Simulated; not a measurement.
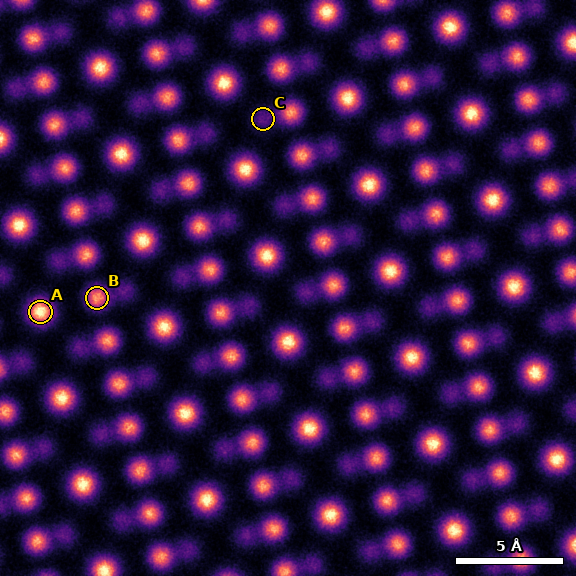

Integrated-DPC-like image of ThSi2Pt2 (I4/mmm, No. 139) along [100]. Simulated as the projected potential of neutral atoms (B = 0.5 Å²) blurred by a 0.67 Å probe, the thin-sample limit of integrated differential phase contrast. Shot noise was added. Atomic positions: the geometry given to an electronic-structure calculation, possibly off equilibrium.

Space group I4/mmm (No. 139). a = 4.203 Å, b = 4.203 Å, c = 11.007 Å, α = 90.00°, β = 90.00°, γ = 90.00°
```
atom  site  symmetry       x       y       z
  Th    2a     4/mmm  0.0000  0.0000  0.0000
  Pt    4d      -4m2  0.0000  0.5000  0.2500
  Si    4e       4mm  0.0000  0.0000  0.3740
```

> Assign the marked columns.

A: Th (1 Th per 4.20 Å along the beam; the brightest kind). B: Pt (1 Pt per 4.20 Å along the beam; about 80 % of the brightest peak). C: Si (1 Si per 4.20 Å along the beam; about 25 % of the brightest peak). Brightness is counted from the darkest point of the image.

Timing: the PBE single point behind this (5 atoms in its input) took 1.7 s of wall time on 8 threads of AMD EPYC 7R43 (Zen 3). The host was shared, so the time is rough. The program was a development build.
